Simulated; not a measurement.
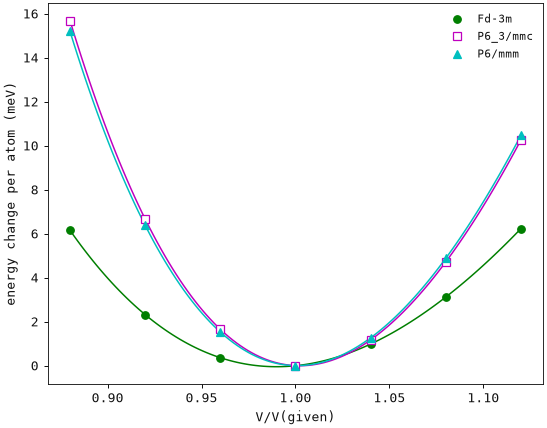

Plotted: energy change per atom against V/V(given), with one curve for each structure, for Li. Each energy curve has its own zero, so the curves don't rank the structures.

Calculation: plane-wave DFT, scalar-relativistic PAW made under PBE with cores redone for the functional, no dispersion; the given relaxed cell is scaled uniformly, energy at zero smearing counts from the unscaled cell, pressure at the given Fermi-Dirac smearing is positive in compression. Level: PBE, no spin polarisation.

wave cutoff 420 eV; smearing width 0.1 eV.

Settings that differ: Fd-3m: k mesh 10×10×10; P6_3/mmc: k mesh 13×13×7; P6/mmm: k mesh 8×8×12; V(given) differs: Fd-3m 25.80 Å³/atom, P6_3/mmc 20.20 Å³/atom, P6/mmm 20.25 Å³/atom.

Timing: 21 timed runs behind this (PBE equation of state; inputs of 2 to 3 atoms) took 1.2 to 6.4 s of wall time each (median 2.2 s), on one thread of Intel Xeon Platinum 8259CL (Skylake/Cascade Lake). The hosts were shared, and the program was a development build.
